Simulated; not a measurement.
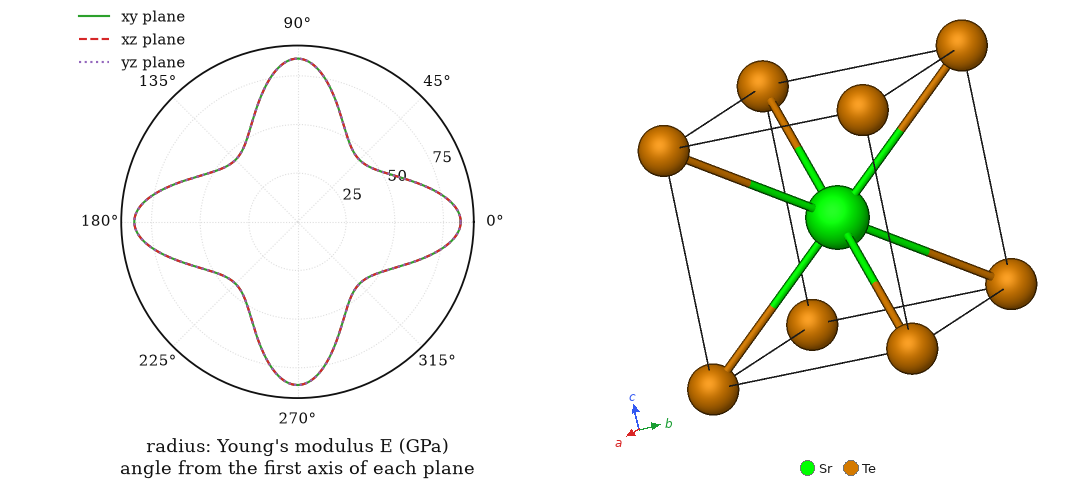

Method: plane-wave density functional theory, PAW datasets, Gaussian smearing 0.05 eV: elastic constants from the stress of strained cells with relaxed atoms, Voigt order in the Cartesian frame of the cell vectors, engineering shear strains. Level: PBEsol, no spin polarisation.

PAW set soft_2; wave cutoff 420 eV; k mesh 8×8×8; symmetry use detected.

Starting cell:
```xyz
2
Lattice="0.0000 3.3039 3.3039 3.3039 0.0000 3.3039 3.3039 3.3039 0.0000" Properties=species:S:1:pos:R:3 pbc="T T T"
Sr    3.3039    3.3039    3.3039
Te    0.0000    0.0000    0.0000
```

Figure. Young's modulus as a function of direction in the xy, xz and yz planes for SrTe, space group Fm-3m (No. 225) (cell built by us, not taken from a database). The cell is drawn beside the plot.

Over all directions E runs from 39 to 84 GPa, a ratio of 2.2. E is 84 GPa along x, y and z alike, and 39 GPa along the body diagonal x + y + z. The Hill averages are K = 36 GPa and G = 22 GPa, Poisson's ratio 0.25; K/G = 1.63.

The PBEsol elastic-constant run behind this (2 atoms in its input) took 11 s (wall time) on 4 threads (processor not recorded). The program was a development build.
